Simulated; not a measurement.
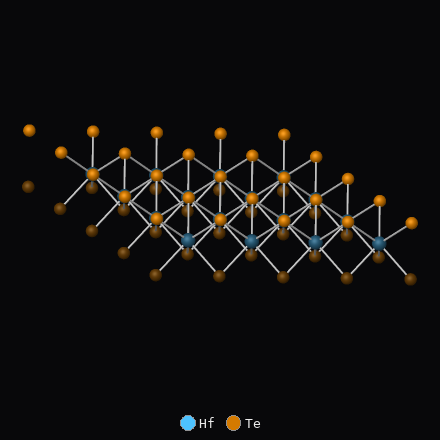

The system is CO on a two-dimensional sheet of HfTe₂ of the 1H type (12 atoms of substrate and one adsorbate in a 2 × 2 cell); the picture shows it without the atoms that are moved over the map. CO (O end down) is moved over the surface cell at a fixed height above a rigid substrate; the origin of the map has the adsorbate above Te5; the height is held at 3.80 Å. Places are given modulo a cell vector. The map is drawn in real space over the plane of the surface. Grid: 6 × 6 points; 10 points were computed and 26 follow by symmetry. Places are given in fractions of the 1 × 1 surface cell. Energies: meV, counted from the lowest grid point. At a fixed height the lowest place need not be the adsorption site. Theory: DFT PBE+D3(BJ), scalar-relativistic, plane waves, PAW. Settings: cutoff 420 eV, k-mesh 6×6×1, gaussian smearing 0.05 eV, no spin polarisation.

Range: position of O13 along the first surface vector from 0.000 to 0.833; position of O13 along the second surface vector from 0.000 to 0.833.

**Predict the map.**

The lowest grid point is at a threefold hollow over a second-layer Hf atom, (4/6, 2/6) of the cell vectors. The highest grid point, the top site over a surface Te atom, (0/6, 0/6) of the cell vectors, lies 12.9 meV above the lowest. On the interpolated surface the easiest way out of the lowest well to a well of about the same depth near a threefold hollow, (2/6, 4/6) of the cell vectors passes a barrier of about 1.3 meV.

```csv
"second ↓, first →",0/6,1/6,2/6,3/6,4/6,5/6
5/6,9.8,5.5,1.4,1.4,5.5,9.8
4/6,4.0,1.4,0.2,1.4,4.0,5.4
3/6,1.3,1.4,1.4,1.3,1.3,1.3
2/6,4.0,5.5,4.0,1.3,0.0,1.3
1/6,9.8,9.8,5.4,1.3,1.3,5.4
0/6,12.9,9.8,4.0,1.3,4.0,9.8
```

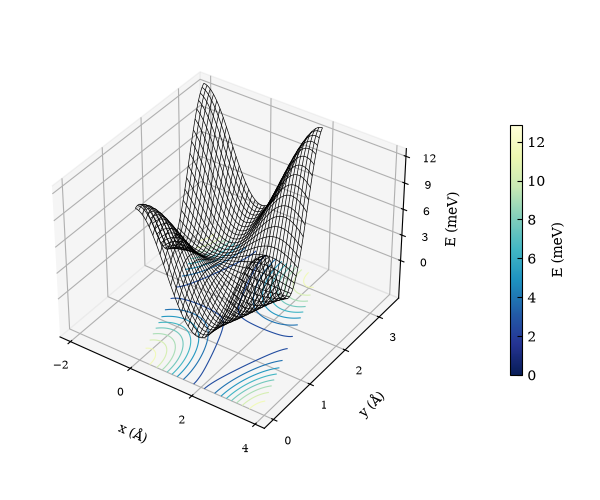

The picture shows a relief with its contours projected below. Between grid points the surface is interpolated.

The whole map (10 points run) took 25 min on 2 threads of Arm Neoverse V2, on a shared host.

PAW datasets: the set soft_1.
